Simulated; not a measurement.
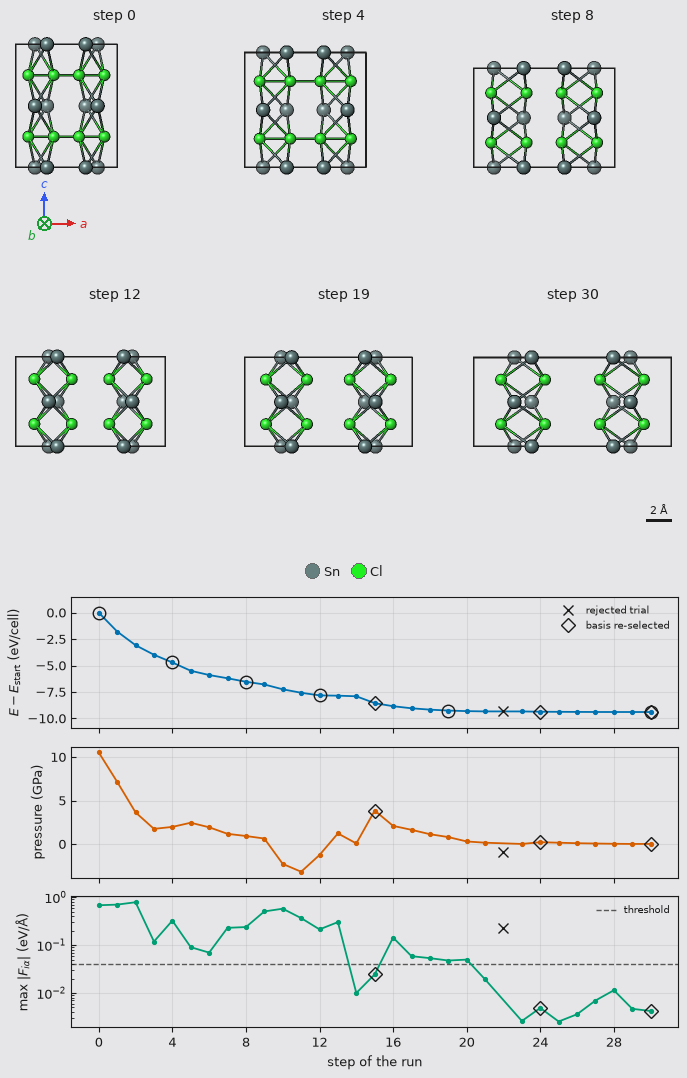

Frames of a relaxation of a crystal of SnCl2 (built on the random type) (coarse preliminary run), marked on the history of the run. Style: ball-and-stick. Shown: the conventional cell (4 times the calculation's cell), along the b axis. Lengths and directions refer to the drawn axes.

Case: random cell with space group Fmmm (No. 69).

These are results of DFT PBE, scalar-relativistic, plane waves, PAW, not measurements.

Input
```yaml
crystal:
  lattice:
    - [0.0, 4.3222974112, 4.982383567]
    - [4.1060812208, 0.0, 4.982383567]
    - [4.1060812208, 4.3222974112, 0.0]
  atoms:
    - { symbol: Sn, position: [0.3086327989, 0.6913672011, 0.6913672011] }
    - { symbol: Sn, position: [0.6913672011, 0.3086327989, 0.3086327989] }
    - { symbol: Cl, position: [0.875, 0.625, 0.625] }
    - { symbol: Cl, position: [0.375, 0.125, 0.125] }
    - { symbol: Cl, position: [0.625, 0.875, 0.875] }
    - { symbol: Cl, position: [0.125, 0.375, 0.375] }
basis:
  ecutwfc: 420
kpoints:
  mp_grid: { grid: [4, 4, 4] }
hamiltonian:
  xc: pbe
scf:
  occupations: { method: gaussian, width: 0.1 }
  lower_state_search: "off"
output:
  forces: true
  stress: true
  eigenvalues: true
relax:
  adjacent_minimum: "off"
  f_tol: 0.04
  max_steps: 70
  cell: { stress_tol: 0.4 }
```

Launched with:
```bash
dft run input.yaml --threads 1 --pin off --max-ram 2560MiB --backend cpu --events-out ev --progress --plain --runs-dir out
```

Describe the path.

Answer. The energy falls by 9.390 eV per cell of the calculation in 26 accepted moves (30 points after the start). The largest force component goes from 0.68 to 0.0042 eV/Å. The pressure goes from 10.53 to 0.02 GPa. The line search rejected the trial step at point 22 of the run, counted from 0. At 3 points the geometry stayed and the basis and grid were re-selected for the new cell (energy shift of 0.651 eV per cell of the calculation at most each time). The largest moves relative to the cell, 0.24 Å, are those of Sn1 and Sn2. Sn2 goes along −a. By element the largest moves are Sn 0.24 Å, Cl 0.22 Å. The volume changes by +17.5 %, with a 8.212 → 16.010 Å (+95.0 %), b 8.645 → 7.205 Å (−16.7 %), c 9.965 → 7.203 Å (−27.7 %). Among the contacts that change: Cl3–Cl6 2.053 → 4.446 Å, Cl3–Cl5 2.053 → 3.559 Å, Sn1–Cl3 3.343 → 2.766 Å, Sn1–Cl5 3.626 → 3.555 Å. Near contacts open: Cl3–Cl5 (2.05 → 3.56 Å), Cl3–Cl6 (2.05 → 4.45 Å), Cl4–Cl5 (2.05 → 4.45 Å), Cl4–Cl6 (2.05 → 3.56 Å). The space group (tolerance 0.01 Å) goes from Fmmm (No. 69) to I4/mmm (No. 139). Energy changes below include the shifts from bases selected anew. From step 0 to 4: Sn atoms move most (0.38 Å), volume +4.2 %, energy −4.708 eV per cell of the calculation. From step 4 to 8: Sn atoms move most (0.09 Å), volume −4.7 %, energy −1.822 eV per cell of the calculation. From step 8 to 12: Sn atoms move most (0.93 Å), volume −7.2 %, energy −1.288 eV per cell of the calculation. From step 12 to 19: Sn atoms move most (0.04 Å), volume +8.1 %, energy −1.434 eV per cell of the calculation. From step 19 to 30: Sn atoms move most (0.20 Å), volume +17.9 %, energy −0.139 eV per cell of the calculation.

Timing: the PBE cell relaxation behind this (6 atoms in its input) took 2.7 min of wall time on one thread of AMD EPYC 7B13 (Zen 3), with a peak memory of 0.56 GiB. The host was shared with other jobs. The program was a development build.
